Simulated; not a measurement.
```yaml
crystal:
  lattice:
    - [3.49513, 0.00000, 0.00000]
    - [-1.74756, 3.02687, 0.00000]
    - [0.00000, 0.00000, 30.54289]
  atoms:
    - { symbol: Cr, position: [0.00000, 0.00000, 0.29467] }
    - { symbol: Te, position: [0.33333, 0.66667, 0.34989] }
    - { symbol: Te, position: [0.66667, 0.33333, 0.23945] }
```

Started from the 1T monolayer prototype, which need not be the ambient phase; computed without spin polarisation.

The calculation used an electronic-structure code, DFT, HSE06, plane waves, PAW.

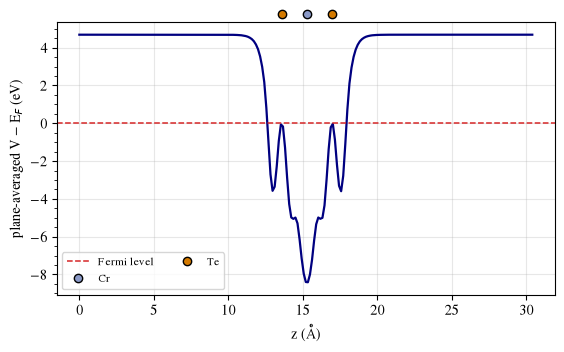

CrTe$_{2}$ (slab). Plane average of the electrostatic potential (local pseudopotential plus Hartree) felt by an electron across the slab. Circles mark the heights of the atoms.

In a PAW calculation such maps are meaningful between the atoms, not at the nuclei.

**How far above the Fermi level of the calculation is the vacuum level?**

4.7 eV.

**How thick is the slab, and how wide the vacuum?**

The outermost nuclei are 3.4 Å apart, in 3 atomic planes; the empty part of the cell is 27.2 Å wide.

Cost: the HSE06 single point behind this (3 atoms in its input) needed 2.5 min of wall time on 4 threads of Arm Neoverse N1, with a peak memory of 4 GiB. Command: `dft run input.yaml --threads 4 --pin off --max-ram 4608MiB --backend cpu --events-out ev --progress --plain --runs-dir out`. The host was shared, and the program was a development build.
